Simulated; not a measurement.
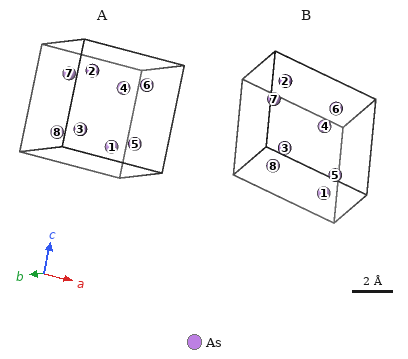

Two geometries of crystalline As (built on the O_12 type) (coarse preliminary run), drawn at one scale. One is the start of a relaxation, the other its converged end. A ball-and-stick model of the cell of the calculation, seen from a free direction.

Level of theory: DFT PBE, scalar-relativistic, plane waves, PAW. (plane-wave cutoff 420 eV; k-point mesh 4 × 4 × 4; occupations gaussian; smearing width 0.1 eV; no spin polarisation; cell and atoms relaxed; force threshold 0.04 eV/Å; at most 70 steps)

**Which of the two is the end point?**

Structure A is the relaxed one. Case: O type (C2/m, No. 12). The largest moves relative to the cell, 0.52 Å, are those of As1 and As2. As1 goes along [−1 −1 1]. The drawn cell changes as follows: a = b 6.494 → 5.646 Å (−13.1 %), c 4.939 → 5.646 Å (+14.3 %), α 111.2° → 90.4°, β 111.2° → 90.4°, γ 70.5° → 90.2°; the volume changes by +2.2 %. Some distances before and after: As1–As4 1.594 → 2.569 Å, As5–As6 1.603 → 2.569 Å, As1–As4 (another image) 3.578 → 3.077 Å, As5–As6 (another image) 3.556 → 3.076 Å. The space group, which depends on the tolerance, stays C2/m (No. 12). After 22 accepted moves (26 points after the start) the energy has fallen by 5153 meV per atom. The largest force component goes from 42 to 0.011 eV/Å. The pressure goes from 91.43 to 0.08 GPa. The line search rejected the trial steps at points 13, 17 of the run, counted from 0. The SCF was repeated twice at an unchanged geometry on a basis and grid sized afresh for the cell, which shifted the energy by 20.5 meV per atom at most. The run took of the order of 4 core-minutes on a shared host.
